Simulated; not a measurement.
Structure (in its standard cell), the input geometry of an electronic-structure calculation (not necessarily at equilibrium); the starting structure was generated, so it need not be a known form of this composition:

```cif
data_structure
_symmetry_space_group_name_H-M 'Fm-3m'
_symmetry_Int_Tables_number 225
_cell_length_a 7.8174
_cell_length_b 7.8174
_cell_length_c 7.8174
_cell_angle_alpha 90.000
_cell_angle_beta 90.000
_cell_angle_gamma 90.000
_cell_volume 477.74
loop_
_atom_site_label
_atom_site_type_symbol
_atom_site_symmetry_multiplicity
_atom_site_Wyckoff_symbol
_atom_site_fract_x
_atom_site_fract_y
_atom_site_fract_z
_atom_site_occupancy
Lu1 Lu 4 a 0.00000 0.00000 0.00000 1
I1 I 4 b 0.50000 0.00000 0.00000 1
I2 I 8 c 0.25000 0.75000 0.75000 1
```

Q: Predict the [110] zone-axis pattern (300 kV, kinematic, B = 1 Å²).

A: The spots form a rectangular net whose two shortest vectors correspond to d = 2.76 Å and 1.95 Å, 90.0° apart. They are 2 -2 0 and 0 0 4. The pattern has symmetry 2mm. The lattice centring (F) removes all reflections that break h + k = 2n, h + l = 2n; reflections such as 1 -1 -1, 1 -1 1, 0 0 2 are allowed but too weak to see at this display level.

Strongest reflections with d > 1.37 Å, one of each family (|F|² from tabulated Gaussian fits of the electron scattering factors, times a small damping for the curvature of the Ewald sphere):

| hkl | d (Å) | I (strongest = 100) |
| --- | --- | --- |
| 2 -2 0 | 2.764 | 100 |
| 0 0 4 | 1.954 | 53 |
| 2 -2 4 | 1.596 | 33 |
| 4 -4 0 | 1.382 | 23 |

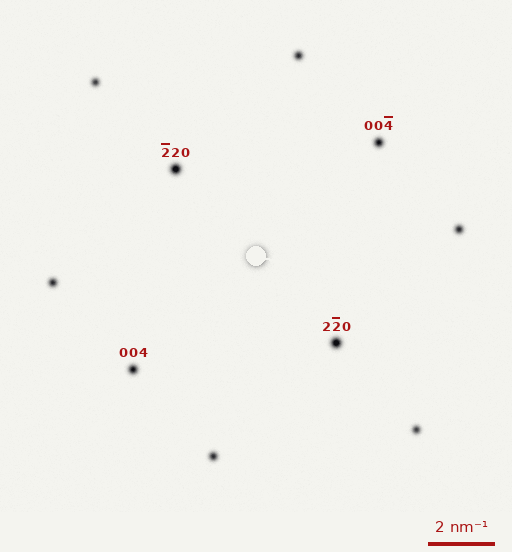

Calculated pattern, seen from the source side with [110] pointing towards the source.

Run time: the PBEsol single point behind this (4 atoms in its input) needed 13 s on 4 threads (processor not recorded). The command was `dft run input.yaml --threads 4 --pin off --max-ram 4096MiB --backend cpu --events-out ev --progress --plain --runs-dir out`. The program was a development build.
